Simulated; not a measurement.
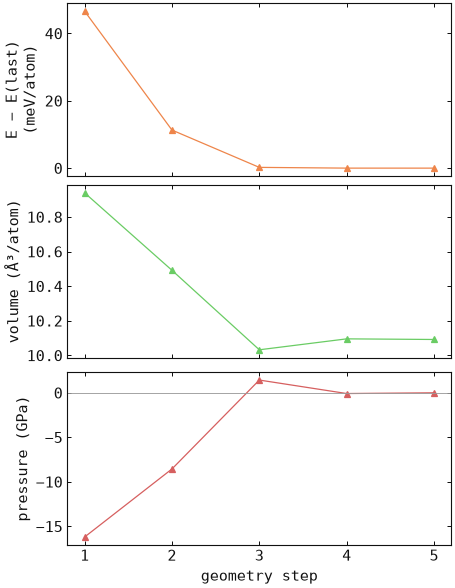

History of a geometry optimisation. Atoms and cell relax. A closing SCF on a freshly chosen basis isn't drawn.

The run: Ni (Im-3m, 1 atom in the cell), by the program, DFT, LDA (PW92), plane waves (420 eV) with PAW, scalar-relativistic; 16×16×16 k-mesh, Fermi–Dirac smearing of 0.05 eV, collinear spins.

Q: How did it end, and what did it gain?

A: The optimisation met its thresholds at geometry 5, counting the start as the first. The energy fell by about 47 meV/atom from the first step to the last. All forces vanish by symmetry, so only the cell moves.

Q: What happens to the cell?

A: The volume shrinks from 10.94 to 10.09 Å³ per atom (−7.7 %), overshooting to 10.03 at step 3, as the pressure goes from −16 GPa to about 0 GPa. The start was expanded.

Cost: the run behind this needed 6.5 s of wall time on 2 threads of AMD EPYC 9R45 (Zen 5). The host was shared, and the program was a development build.
